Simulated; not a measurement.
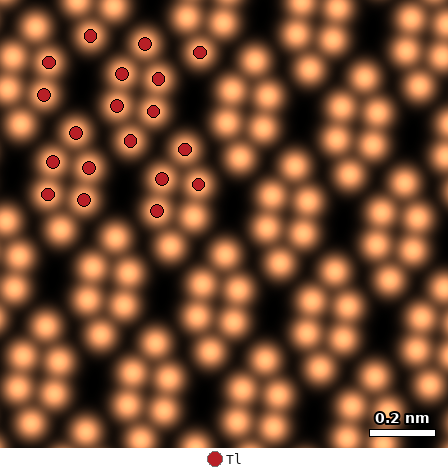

HAADF-like image of Tl (P6_3/mmc, No. 194) along [101]. The image is simulated as a sum over atoms of Z^1.8, blurred by a 0.65 Å probe (no channelling). The display is stretched by a gamma of 0.65; percentages refer to the linear signal. Atomic positions: coordinates from a relaxation with DFT PBE, scalar-relativistic, plane waves, PAW; the starting structure was generated, so it need not be a known form of this composition.

Coloured dots in one corner mark the columns of the model.

Interpret the image.

The columns repeat on a centred rectangular net of 3.47 × 6.13 Å (plane group c2mm). All columns are alike (Tl). The shortest distance between visible columns is 1.02 Å in projection. Along the beam the structure repeats every 17.61 Å (by the cell; the image doesn't show it).

The PBE cell relaxation behind this (6 atoms in its input) took 85 s of wall time on one thread of Intel Xeon 6975P-C (Granite Rapids), with a peak memory of 0.68 GiB. The host was shared with other jobs. The program was a development build.
